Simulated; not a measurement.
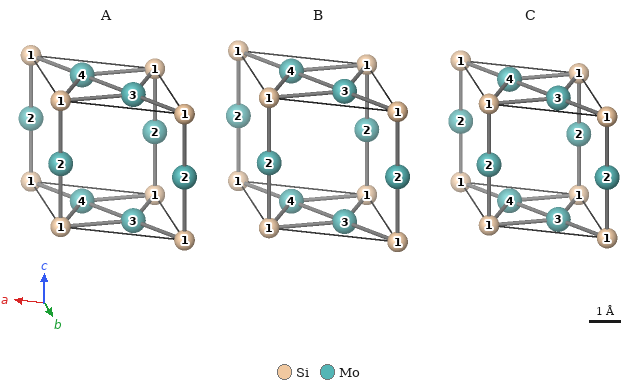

3 geometries from one relaxation of solid SiMo3 (built on the Li3N type) (coarse preliminary run), in shuffled order. The picture is a ball-and-stick view of the cell of the calculation, seen from a free direction.

Case: Li3N type (P6/mmm, No. 191).

Method: DFT r2SCAN, scalar-relativistic, plane waves, PAW. (plane-wave cutoff 500 eV; k-point mesh 6 × 6 × 4; occupations gaussian; smearing width 0.1 eV; no spin polarisation; cell and atoms relaxed; force threshold 0.04 eV/Å; at most 70 steps)

Question: Order the frames from highest to lowest energy.

Answer: C, A, B. They are steps 0, 1, 5, at +2.704 eV per cell of the calculation, +0.481 eV per cell of the calculation relative to the last. The energy falls by 2.704 eV per cell of the calculation in 4 accepted moves (5 points after the start). All forces vanish by symmetry, so only the cell relaxes. The pressure goes from 64.56 to 0.03 GPa. The SCF was repeated once at an unchanged geometry on a basis and grid sized afresh for the cell, which shifted the energy by 6.6 meV per cell of the calculation at most. No atom moves by more than 0.005 Å relative to the cell. Cell: a = b 4.031 → 4.384 Å (+8.8 %), c 4.254 → 4.564 Å (+7.3 %). Volume +26.9 %. Near-neighbour distances that change, for instance: Mo3–Mo4 2.327 → 2.531 Å, Si1–Mo3 2.327 → 2.531 Å, Si1–Mo2 2.127 → 2.282 Å. The space group stays P6/mmm (No. 191).

The r2SCAN cell relaxation behind this (4 atoms in its input) took 38 s of wall time on one thread of Arm Neoverse V2, with a peak memory of 0.51 GiB. Launch command: `dft run input.yaml --threads 1 --pin off --max-ram 3072MiB --backend cpu --events-out ev --progress --plain --runs-dir out`. The host was shared, so the time is rough. The program was a development build.
